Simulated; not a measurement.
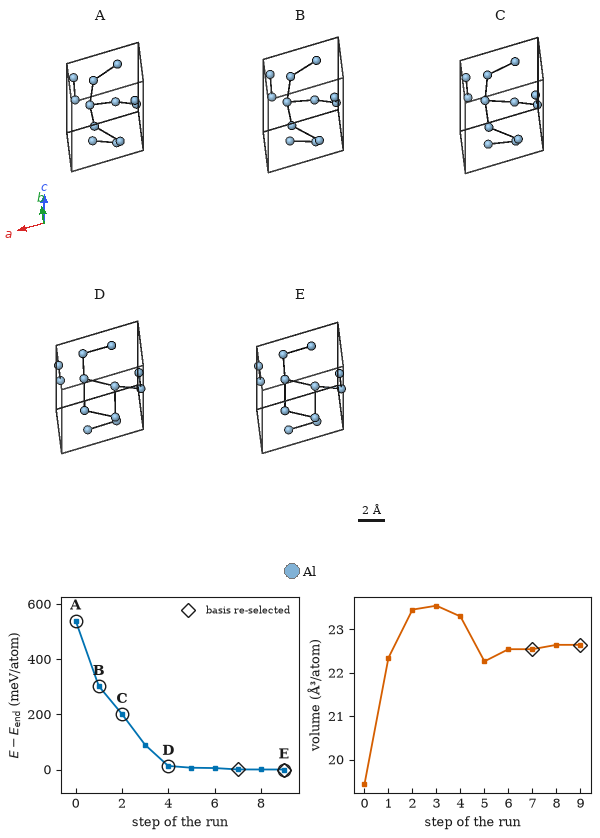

Frames of a relaxation of crystalline Al (a generated structure, set up in P6_522) (coarse preliminary run), marked on the history of the run. A ball-and-stick model of the cell of the calculation, seen from a free direction.

These are results of DFT PBE, scalar-relativistic, plane waves, PAW, not measurements. Set-up: plane-wave cutoff 420 eV; k-point mesh 3 × 3 × 4; occupations gaussian; smearing width 0.1 eV; no spin polarisation; cell and atoms relaxed; force threshold 0.04 eV/Å; at most 70 steps.

**What happens along the run?**

Over 7 accepted moves (9 points after the start) the energy falls by 540 meV per atom. The largest force component goes from 1.6 to 0.0038 eV/Å. The pressure goes from 16.51 to 0.03 GPa. At 2 points the geometry stayed and the basis and grid were re-selected for the new cell (energy shift of 5.0 meV per atom at most each time). The largest moves relative to the cell, 0.59 Å, are those of Al atoms. Cell: a = b 6.673 → 7.545 Å (+13.1 %), c 6.045 → 5.513 Å (−8.8 %). Volume +16.6 %. Some distances before and after: Al–Al 3.906 → 2.756 Å, Al–Al 2.366 → 2.756 Å, Al–Al 2.383 → 2.629 Å, Al–Al 2.466 → 2.624 Å. New near contacts form: Al–Al (3.91 → 2.76 Å). Bond angles that change, for instance: Al–Al–Al 98.8° → 117.9°, Al–Al–Al 108.4° → 90.0°, Al–Al–Al 133.9° → 117.9°. The space group (tolerance 0.01 Å) goes from P6_522 (No. 179) to P6_422 (No. 181). Cost: 2.2 min on 1 thread of Intel(R) Xeon(R) Processor @ 2.50GHz (Skylake/Cascade Lake), with other jobs on the host, peak memory 0.44 GiB. Energy changes below include the shifts from bases selected anew. From step 0 to 1: Al atoms move most (0.06 Å), volume +15.0 %, energy −238 meV per atom. From step 1 to 2: Al atoms move most (0.17 Å), volume +5.0 %, energy −101 meV per atom. From step 2 to 4: Al atoms move most (0.37 Å), volume −0.7 %, energy −188 meV per atom. From step 4 to 9: Al atoms move most (0.05 Å), volume −2.8 %, energy −12.9 meV per atom.

```csv
step,"E − E(0), meV/atom","largest force component, eV/Å","pressure, GPa","volume, Å³/atom",note
0,0.00,1.6076,16.51,19.426,
1,-237.56,0.7216,4.12,22.346,
2,-338.81,0.4440,0.45,23.458,
3,-450.57,0.3994,-1.18,23.549,
4,-527.07,0.1953,-1.56,23.300,
5,-533.58,0.0645,0.77,22.264,
6,-534.71,0.0086,0.05,22.545,
7,-539.71,0.0088,0.26,22.545,"same geometry, new basis"
8,-539.95,0.0039,0.03,22.645,
9,-539.98,0.0038,0.03,22.645,"same geometry, new basis"
```
